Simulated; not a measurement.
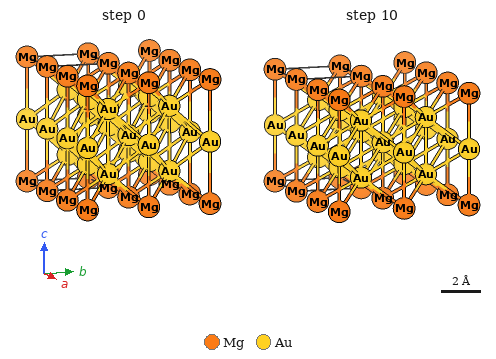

The structure of crystalline MgAu₃ (a generated structure, set up in P4/mmm) (coarse preliminary run) before (left) and after (right) a relaxation, at one scale.

Style: ball-and-stick. Shown: the cell of the calculation, repeated 3 × 2 × 1 with one cell outlined, slightly off an axis.

Theory: DFT PBE, scalar-relativistic, plane waves, PAW. Settings: plane-wave cutoff 420 eV; k-point mesh 6 × 6 × 4; occupations gaussian; smearing width 0.1 eV; no spin polarisation; cell and atoms relaxed; force threshold 0.04 eV/Å; at most 70 steps.

### Summarise the run.

The largest moves relative to the cell, 0.039 Å, are those of Au atoms. Mg stays in place. The drawn cell changes as follows: a = b 3.325 → 3.524 Å (+6.0 %), c 6.483 → 5.838 Å (−10.0 %); the volume changes by +1.2 %. Some distances before and after: Au–Au 3.397 → 2.980 Å, Au–Mg 3.242 → 2.919 Å, Au–Au 3.086 → 2.858 Å, Au–Mg 2.812 → 2.873 Å. The space group stays P4/mmm (No. 123). The energy falls by 22.5 meV per atom in 6 accepted moves (10 points after the start). The largest force component goes from 0.022 to 0.0021 eV/Å. The pressure goes from 0.09 to −0.22 GPa. The line search rejected the trial steps at points 3, 5, 8 of the run, counted from 0. The SCF was repeated once at an unchanged geometry on a basis and grid sized afresh for the cell, which shifted the energy by 0.1 meV per atom at most. The run took 59 s on 1 thread of Arm Neoverse V1, with other jobs on the host, peak memory 0.37 GiB.
